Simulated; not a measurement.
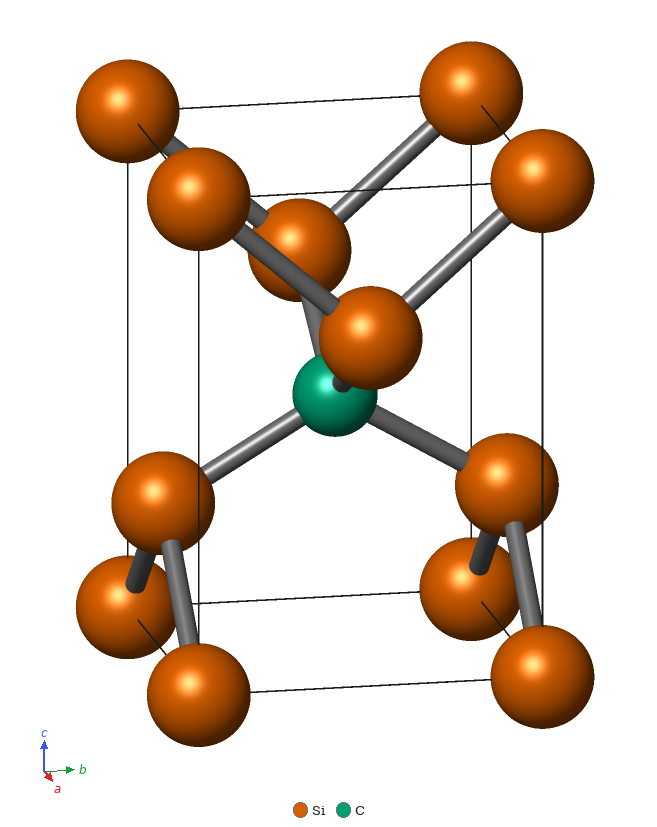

Crystal structure, ball-and-stick style, seen slightly off an axis. The conventional unit cell is outlined; an atom on or near a face, edge or corner is repeated at each equivalent position. Cell: a = 3.44 Å, b = 3.44 Å, c = 5.03 Å, α = 90.00°, β = 90.00°, γ = 90.00°.

Its origin is a structure type filled with these elements by a generator (whether the compound takes this form wasn't checked). Earlier steps of the study may have refined or changed the cell and positions. A calculation with the program used it as input.

### Explain the picture.

The structure is one of Si3C. Space group P-4m2 (No. 115), lattice primitive tetragonal. It has 4 atoms to the cell (3 Si, 1 C). The coordination shell of C holds four Si in a distorted tetrahedral arrangement at about 2.0 Å. Si takes two kinds of site: 2g with two Si and two C in a distorted tetrahedral arrangement (about 2.3 Å to Si, 2.0 Å to C); 1a with four Si in a distorted tetrahedral arrangement at about 2.3 Å. The bonds build a three-dimensional framework.

Results below were computed with DFT PBE, scalar-relativistic, plane waves, PAW; the settings were wavefunction cutoff 420 eV, 14×14×10 k-points, Gaussian smearing of 0.1 eV, no spin polarisation.

### What is the electronic character?

No gap: in this calculation bands cross the Fermi level.

### What net charge does each kind of atom have (Bader)?

Si -0.01 to +1.21 e; C -2.42 e.

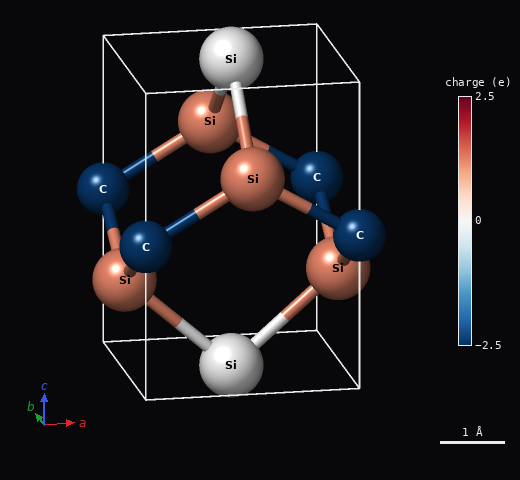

The atoms coloured by those charges. The run's cell of 4 atoms is drawn, so axes and origin can differ from the first picture.

### Does the calculation find this structure at rest?

Yes. All forces vanish to within 0.01 eV/Å. The pressure is 0.0 GPa, close to zero.

Timing: the PBE single point behind this (4 atoms in its input) needed 4.4 min of wall time on one thread of Intel Xeon at 2.5 GHz (Skylake/Cascade Lake), with a peak memory of 0.53 GiB. Command: `dft run input.yaml --threads 1 --pin off --max-ram 2560MiB --backend cpu --events-out ev --progress --plain --runs-dir out`. The host was shared, so the time is rough. The program was a development build.
